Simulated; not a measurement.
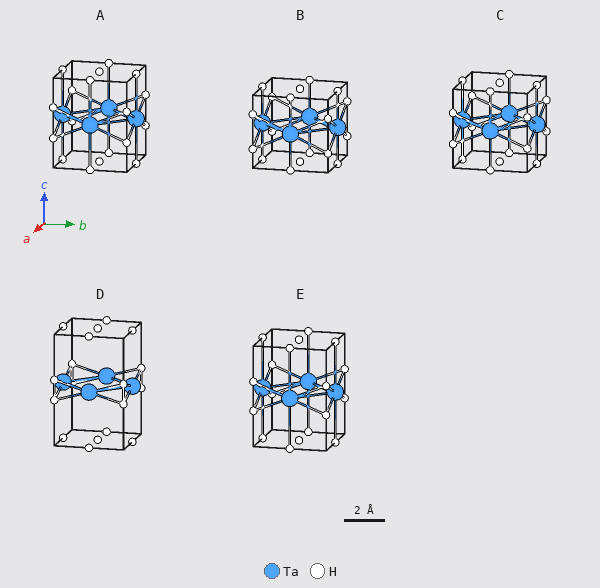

5 geometries from one relaxation of solid Ta$_{2}$H$_{5}$ (a generated structure, set up in P4/mmm) (coarse preliminary run), in shuffled order. Style: ball-and-stick. Shown: the cell of the calculation, slightly off an axis.

Level of theory: DFT PBE, scalar-relativistic, plane waves, PAW. (plane-wave cutoff 420 eV; k-point mesh 6 × 6 × 4; occupations gaussian; smearing width 0.1 eV; no spin polarisation; cell and atoms relaxed; force threshold 0.04 eV/Å; at most 70 steps)

Q: Order the frames from highest to lowest energy.

A: D, E, A, C, B. They are steps 0, 2, 4, 6, 11, at +6.842 eV per cell of the calculation, +3.622 eV per cell of the calculation, +1.902 eV per cell of the calculation, +0.432 eV per cell of the calculation relative to the last. The largest moves relative to the cell, 0.56 Å, are those of H atoms. Ta stays in place. Cell: a = b 3.578 → 3.888 Å (+8.7 %), c 5.734 → 3.751 Å (−34.6 %). Volume −22.7 %. Near-neighbour distances that change, for instance: H–Ta 2.867 → 1.876 Å, H–H 1.031 → 1.786 Å, H–Ta 1.862 → 2.139 Å, Ta–Ta 2.530 → 2.749 Å. New near contacts form, among them: H–Ta (2.87 → 1.88 Å). Among the angles between lasting bonds that change: Ta–H–Ta 147.8° → 130.6°, Ta–H–Ta 85.6° → 80.0°. The space group stays P4/mmm (No. 123). The energy falls by 6.842 eV per cell of the calculation in 10 accepted moves (11 points after the start). The largest force component goes from 4.4 to 0.0013 eV/Å. The pressure goes from 15.99 to 0.03 GPa. At 1 point the geometry stayed and the basis and grid were re-selected for the new cell (energy shift of 5.5 meV per cell of the calculation at most each time).

Run time: the PBE cell relaxation behind this (7 atoms in its input) needed 73 s of wall time on one thread of Intel Xeon at 2.5 GHz (Skylake/Cascade Lake), with a peak memory of 0.38 GiB. Launch command: `dft run input.yaml --threads 1 --pin off --max-ram 2560MiB --backend cpu --events-out ev --progress --plain --runs-dir out`. The host was shared with other jobs. The program was a development build.
